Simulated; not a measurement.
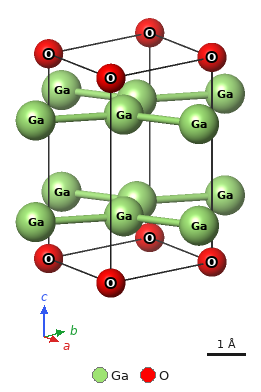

Starting structure of a crystal of Ga$_{4}$O (a generated structure, set up in P6/mmm). The picture is a ball-and-stick view of the cell of the calculation, seen slightly off an axis.

All numbers below come from DFT PBE, scalar-relativistic, plane waves, PAW.

The input:
```yaml
crystal:
  lattice:
    - [4.4229075988, 0.0, 0.0]
    - [-2.2114537994, 3.8303503392, 0.0]
    - [0.0, 0.0, 5.5672922727]
  atoms:
    - { symbol: Ga, position: [0.3333333333, 0.6666666667, 0.7481680373] }
    - { symbol: Ga, position: [0.3333333333, 0.6666666667, 0.2518319627] }
    - { symbol: Ga, position: [0.6666666667, 0.3333333333, 0.2518319627] }
    - { symbol: Ga, position: [0.6666666667, 0.3333333333, 0.7481680373] }
    - { symbol: O, position: [0.0, 0.0, 0.0] }
basis:
  ecutwfc: 420
kpoints:
  mp_grid: { grid: [12, 12, 8] }
hamiltonian:
  xc: pbe
scf:
  occupations: { method: gaussian, width: 0.1 }
output:
  forces: true
  stress: true
  eigenvalues: true
relax:
  adjacent_minimum: "off"
  f_tol: 0.01
  max_steps: 80
  cell: { stress_tol: 0.05 }
```

Launched with:
```bash
dft run input.yaml --threads 1 --pin off --max-ram 2560MiB --backend cpu --events-out ev --progress --plain --runs-dir out
```

### What does the optimiser find from here?

The largest moves relative to the cell, 0.008 Å, are those of Ga1, Ga2, Ga3 and Ga4. Ga2 goes along +c. O stays in place. The drawn cell changes as follows: a = b 4.423 → 4.433 Å (+0.2 %), c 5.567 → 5.499 Å (−1.2 %); the volume changes by −0.8 %. Among the contacts that change: Ga1–Ga4 2.554 → 2.559 Å. The space group stays P6/mmm (No. 191). After 3 accepted moves (4 points after the start) the energy has fallen by 0.8 meV per atom. Largest force component: 0.055 eV/Å at the start, 0.0012 eV/Å at the end. The pressure goes from −0.17 to −0.03 GPa. The SCF was repeated once at an unchanged geometry on a basis and grid sized afresh for the cell, which shifted the energy by 0.1 meV per atom at most.

Final geometry:

```
CELL_PARAMETERS angstrom
4.43313 0.00000 0.00000
-2.21656 3.83920 0.00000
0.00000 0.00000 5.49912
ATOMIC_POSITIONS crystal
Ga 0.33333 0.66667 0.74677
Ga 0.33333 0.66667 0.25323
Ga 0.66667 0.33333 0.25323
Ga 0.66667 0.33333 0.74677
O 0.00000 0.00000 0.00000
```

The end point in the same view:

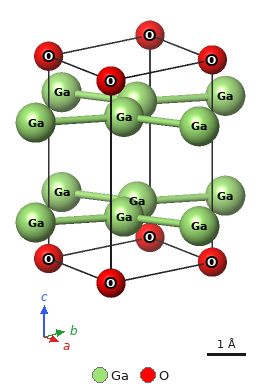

Limits of the set-up: without a dispersion correction the spacing of layers or molecules that only dispersion holds together is unreliable.

The PBE cell relaxation behind this (5 atoms in its input) took 3 min on one thread of Intel Xeon at 2.5 GHz (Skylake/Cascade Lake), with a peak memory of 0.54 GiB. The host was shared, and the program was a development build.
